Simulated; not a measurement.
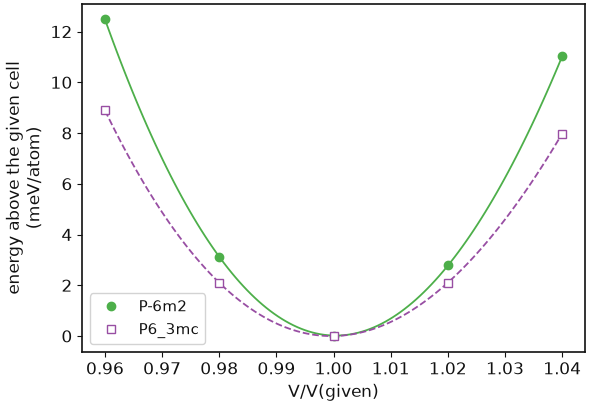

Figure. Energy above the given cell against V/V(given), with one curve for each structure, for ThTe. Each energy curve has its own zero, so the curves don't rank the structures.

Settings that differ: P-6m2: k mesh 10×10×8; P6_3mc: k mesh 10×10×4; V(given) differs: P-6m2 29.74 Å³/atom, P6_3mc 33.35 Å³/atom.

The fitted equilibrium volumes, smallest first, are P-6m2 29.75, P6_3mc 33.34 Å³/atom. The fitted bulk moduli, smallest first, are P6_3mc 50.5, P-6m2 78.9 GPa.

Computed with an electronic-structure code: plane-wave density functional theory, PAW datasets, Gaussian smearing 0.05 eV: equation of state, the given cell scaled in volume with shape and atoms relaxed at each volume (as far as symmetry leaves them free); third-order Birch-Murnaghan fit. Level: LDA, no spin polarisation.

PAW set soft_2; wave cutoff 420 eV; symmetry use detected.

Time and hardware: 10 of the runs behind this (inputs of 2 to 4 atoms) took 13 to 59 s of wall time each (median 29 s), on 4 threads of Arm Neoverse N1. The hosts were shared with other jobs. The program was a development build.
